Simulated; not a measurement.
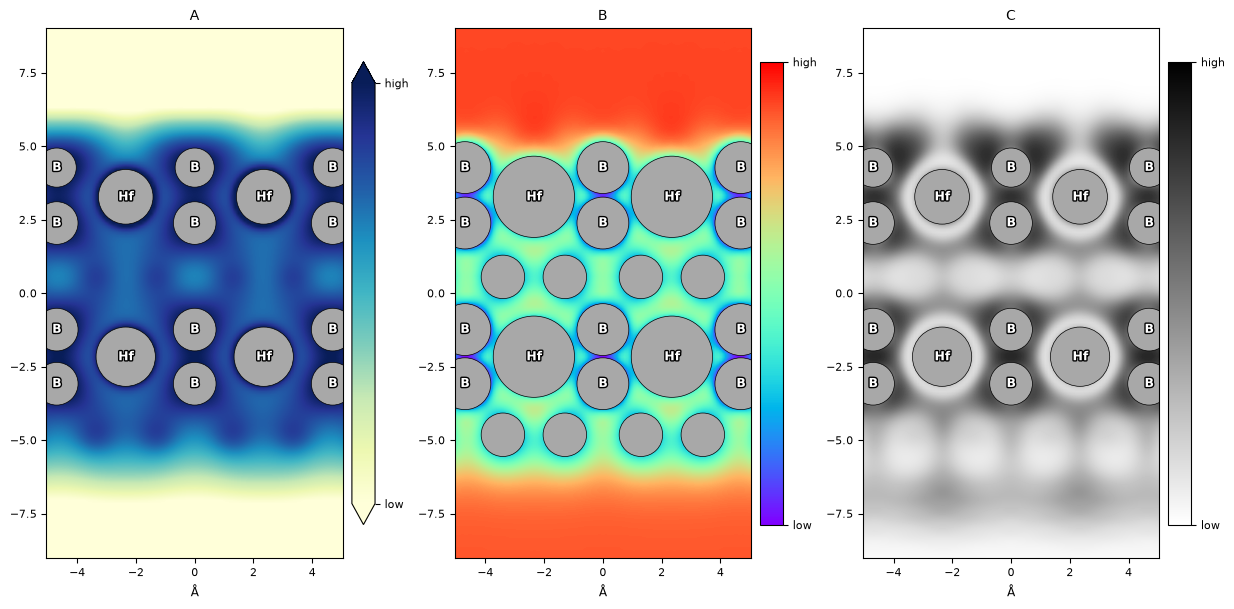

HfB2 (slab): 3 fields on the (110) plane of the calculation cell, a cut from vacuum to vacuum, with unlabelled colour scales. Grey discs cover the atomic cores.

Built by placing these elements on a known structure type.

Level of theory: DFT PBE, scalar-relativistic, plane waves, PAW.

Match the panels to the quantities (electron localisation function, electrostatic potential energy of an electron and valence pseudo-density).

Panel A: valence pseudo-density. Panel B: electrostatic potential energy of an electron (low next to the atoms, rising into the space between them). Panel C: electron localisation function.

The PBE single point behind this (12 atoms in its input) took 2.4 min of wall time on 2 threads of Arm Neoverse V2, with a peak memory of 1.3 GiB. The host was shared with other jobs. The program was a development build.
